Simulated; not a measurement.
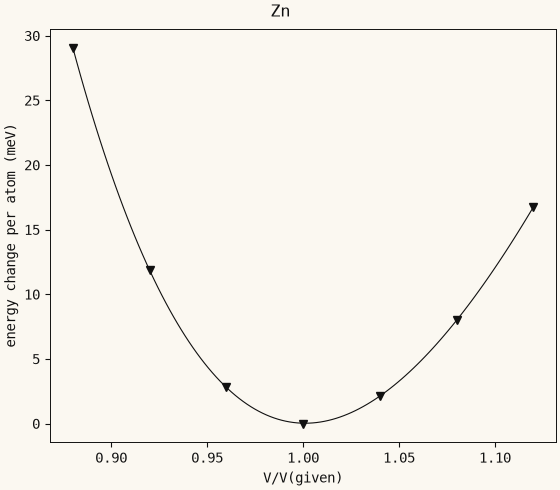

Plotted: energy change per atom against V/V(given) for Zn, space group Fd-3m (No. 227).

The given structure:
```
Zn
1.0
     0.00000    2.98636    2.98636
     2.98636    0.00000    2.98636
     2.98636    2.98636    0.00000
Zn
2
Direct
  0.12500 0.12500 0.12500
  0.87500 0.87500 0.87500
```

Method: plane-wave DFT, scalar-relativistic PAW made under PBE with cores redone for the functional, no dispersion; the given relaxed cell is scaled uniformly, energy at zero smearing counts from the unscaled cell, pressure at the given Fermi-Dirac smearing is positive in compression. Level: RPBE, no spin polarisation.

```csv
setting,value
wave cutoff,420 eV
smearing width,0.1 eV
k mesh,10×10×10
```

V(given) is 26.63 Å³/atom.

From this curve and the settings, what does the calculation give for the pressure at the same points?

The pressure falls from 3.41 GPa at V/V(given) 0.88 to −1.49 GPa at 1.12, and changes sign near 1.00.

| V/V(given) | pressure (GPa) |
| --- | --- |
| 0.88 | 3.41 |
| 0.92 | 1.98 |
| 0.96 | 0.89 |
| 1.00 | 0.04 |
| 1.04 | −0.61 |
| 1.08 | −1.11 |
| 1.12 | −1.49 |

Run times: 7 timed runs behind this (RPBE equation of state; inputs of 2 atoms) took 1.4 to 1.7 s of wall time each (median 1.6 s), on 2 threads of Intel Xeon Platinum 8375C (Ice Lake). The hosts were shared, and the program was a development build.
